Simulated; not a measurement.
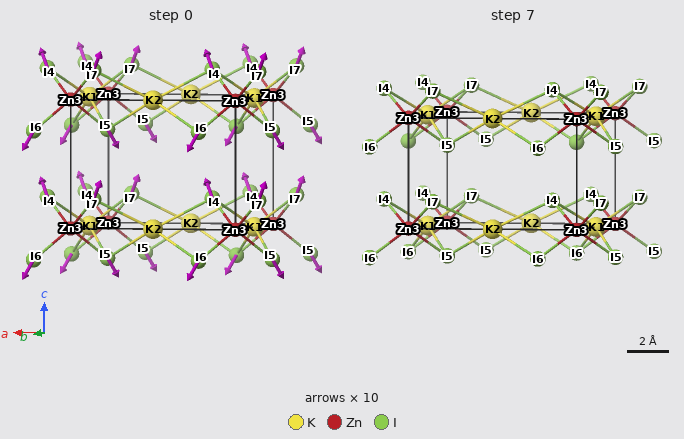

The structure of a crystal of K₂ZnI₄ (built on the Cu2WS4-111 type type) before (left) and after (right) a relaxation, at one scale. The purple arrows give the displacements (the part carried along by the change of the cell is left out), 10 times their true length.

Style: ball-and-stick. Shown: the cell of the calculation, from a free direction.

Level of theory: DFT, r2SCAN+rVV10, plane waves, PAW.

Input
```yaml
crystal:
  lattice:
    - [8.3229706747, 0.0, 0.0]
    - [0.0, 8.3229706747, 0.0]
    - [0.0, 0.0, 6.3437447973]
  atoms:
    - { symbol: K, position: [0.0, 0.5, 0.0] }
    - { symbol: K, position: [0.5, 0.0, 0.0] }
    - { symbol: Zn, position: [0.0, 0.0, 0.0] }
    - { symbol: I, position: [0.1822325744, 0.8177674256, 0.2363879972] }
    - { symbol: I, position: [0.8177674256, 0.8177674256, 0.7636120028] }
    - { symbol: I, position: [0.1822325744, 0.1822325744, 0.7636120028] }
    - { symbol: I, position: [0.8177674256, 0.1822325744, 0.2363879972] }
kpoints:
  mp_grid: { grid: [4, 4, 4] }
hamiltonian:
  xc: r2scan
  dispersion: rvv10
scf:
  occupations: { method: fermi_dirac, width: 0.03 }
relax:
  f_tol: 0.01
  cell: {}
  max_steps: 120
```

Command:
```bash
dft run input.yaml --threads 4 --pin off --max-ram 4608MiB --backend cpu --events-out ev --progress --plain --runs-dir out
```

Question: What changed between the two?

Answer: After 6 accepted moves (7 points after the start) the energy has fallen by 6.4 meV per atom. Largest force component: 0.092 eV/Å at the start, 0.0061 eV/Å at the end. Pressure: 0.10 GPa at the start and 0.01 GPa at the end. The SCF was repeated once at an unchanged geometry on a basis and grid sized afresh for the cell, which shifted the energy by 0.2 meV per atom at most. The largest moves relative to the cell, 0.12 Å, are those of I4, I5, I6 and I7. I6 goes along [1 1 −3]. Zn and K stay in place. The drawn cell changes as follows: a = b 8.323 → 8.490 Å (+2.0 %), c 6.344 → 5.449 Å (−14.1 %); the volume changes by −10.6 %. Near-neighbour distances that change, for instance: Zn3–I4 2.617 → 2.647 Å, K1–I4 3.398 → 3.390 Å. Among the angles between lasting bonds that change: I4–Zn3–I7 110.1° → 116.8°, K1–I4–K2 120.0° → 124.6°, I4–K1–I7 127.6° → 131.7°. The space group stays P-42m (No. 111).

Run time: the r2SCAN+rVV10 relaxation behind this (7 atoms in its input) took 4.1 min (wall time) on 4 threads of Arm Neoverse V1, with a peak memory of 2 GiB. The host was shared with other jobs. The program was a development build.
